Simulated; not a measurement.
System: ZrTiO₄, space group P-4m2 (No. 115) (cell built by us, not taken from a database).

Starting cell:
```yaml
crystal:
  lattice:
    - [3.47897, 0.00000, 0.00000]
    - [0.00000, 3.47897, 0.00000]
    - [0.00000, 0.00000, 5.15172]
  atoms:
    - { symbol: Ti, position: [0.50000, 0.50000, 0.50000] }
    - { symbol: Zr, position: [0.00000, 0.00000, 0.00000] }
    - { symbol: O, position: [0.50000, 0.00000, 0.67207] }
    - { symbol: O, position: [0.00000, 0.50000, 0.80396] }
    - { symbol: O, position: [0.00000, 0.50000, 0.32793] }
    - { symbol: O, position: [0.50000, 0.00000, 0.19604] }
```

Computed with an electronic-structure code: perturbation theory at the zone centre of a relaxed insulator, optical modes (intensities summed over a level), dielectric tensors and Born charges, a negative frequency is imaginary, spin-unpolarised plane waves. Level: PBEsol.

| setting | value |
| --- | --- |
| periodic directions | 3 |
| potentials | PAW |
| wave cutoff | 420 eV |
| k mesh | 6×6×4 |

What does the calculation give for the infrared spectrum of the zone-centre phonons?

Two modes are imaginary, the softest at 147.3i cm⁻¹, so the structure is dynamically unstable. The strongest infrared line is at 399.6 cm⁻¹, followed by 373.0 (41 % of it), 417.8 (20 % of it) and 670.4 (8 % of it).

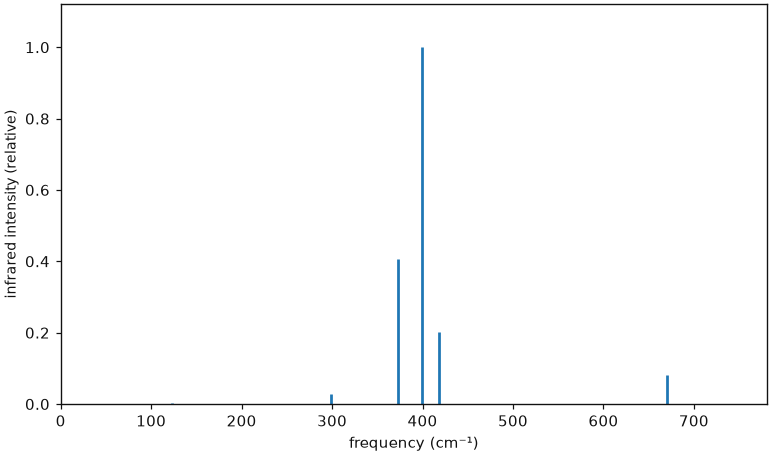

The spectrum is scaled to its strongest line. These are zero-field (TO) frequencies; inactive modes don't show. Modes with imaginary frequency are left out of the spectrum.

Run time: the PBEsol phonon run behind this took 69 s on 4 threads of Arm Neoverse V2, with a peak memory of 0.95 GiB. Launch command: `dft run input.yaml --threads 4 --pin off --max-ram 6451MiB --backend cpu --events-out ev --progress --plain --runs-dir out`. The host was shared, so the time is rough. The program was a development build.
